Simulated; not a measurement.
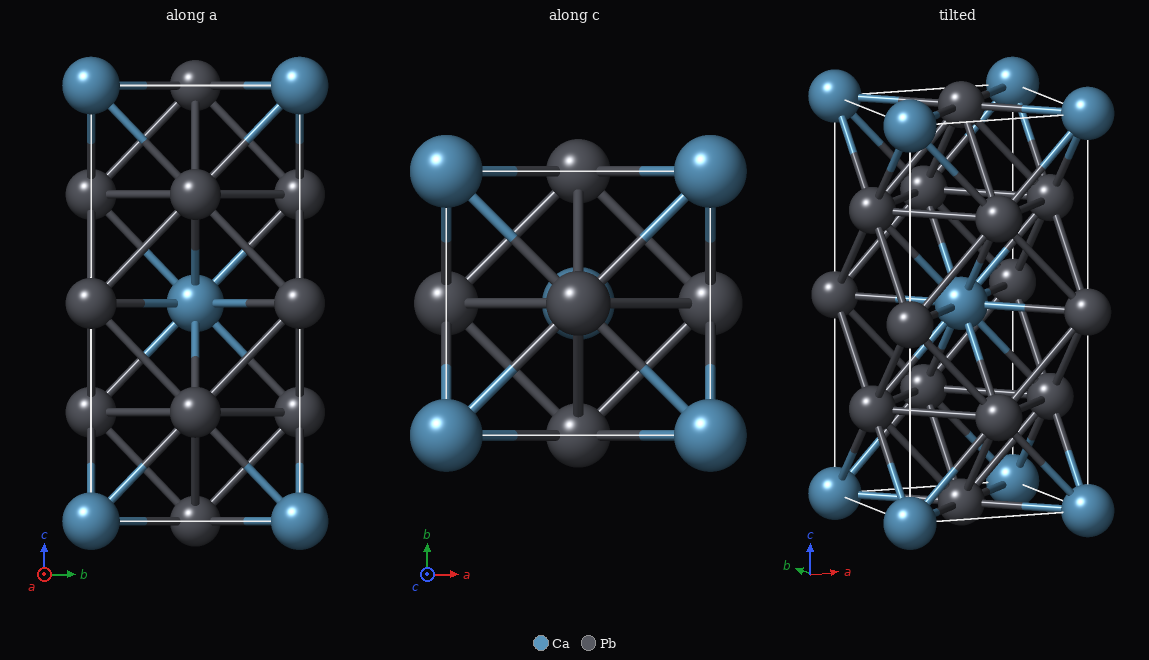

The image is a ball-and-stick drawing of a crystal, viewed along the a axis, along the c axis and slightly off an axis. One conventional unit cell is framed, with atoms on its boundary repeated. Cell: a = 4.907 Å, b = 4.907 Å, c = 10.250 Å, α = 90.00°, β = 90.00°, γ = 90.00°.

Describe the arrangement of the atoms.

- The solid is CaPb3.
- The space group is I4/mmm (No. 139); the lattice is body-centred tetragonal.
- The cell comprises 2 formula units: 2 Ca, 6 Pb.
- Taking every contact within bonding distance, one finds Ca 12 and Pb 12.

Its origin is a textbook structure type filled with these elements (whether it is the usual form wasn't checked). Relaxation method: DFT PBE, scalar-relativistic, plane waves, PAW.

Run time: the PBE cell relaxation behind this (4 atoms in its input) took 5 min of wall time on one thread of Arm Neoverse V1, with a peak memory of 0.97 GiB. The host was shared with other jobs. The program was a development build.
